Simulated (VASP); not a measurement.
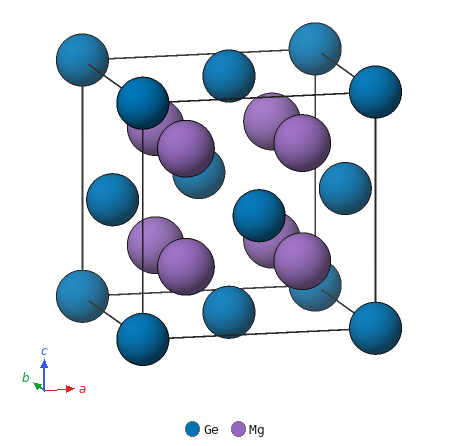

We look at a spheres-only model of the crystal slightly off an axis. The edges of the conventional unit cell are marked.

Mg$_{2}$Ge, space group Fm-3m (No. 225), a = 6.43 Å, b = 6.43 Å, c = 6.43 Å, α = 90.00°, β = 90.00°, γ = 90.00°.

All computed values are from VASP, DFT, PBE, plane waves, PAW. Settings: wavefunction cutoff 520 eV, k-points about 0.21 Å⁻¹ apart, Fermi-Dirac smearing of 0.02 eV.

**Is it a metal or an insulator at this level of theory?**

A semiconductor at this level, with a gap of 0.17 eV, indirect; the smallest direct gap is 0.92 eV.

**State the hydrostatic pressure.**

The computed pressure is -0.4 GPa (stretched: it would shrink).

The initial geometry was a structure type filled with these elements by a generator (whether the compound takes this form wasn't checked). The cell was then strained or its atoms displaced on purpose. It was the input of a calculation with VASP.

Time and hardware: the PBE single point behind this (3 atoms in its input) took 29 s (wall time) on one MPI rank of Intel Xeon Platinum 8488C. The command was `mpirun -np 1 vasp_std`. The host was shared with other jobs, which can slow a run.
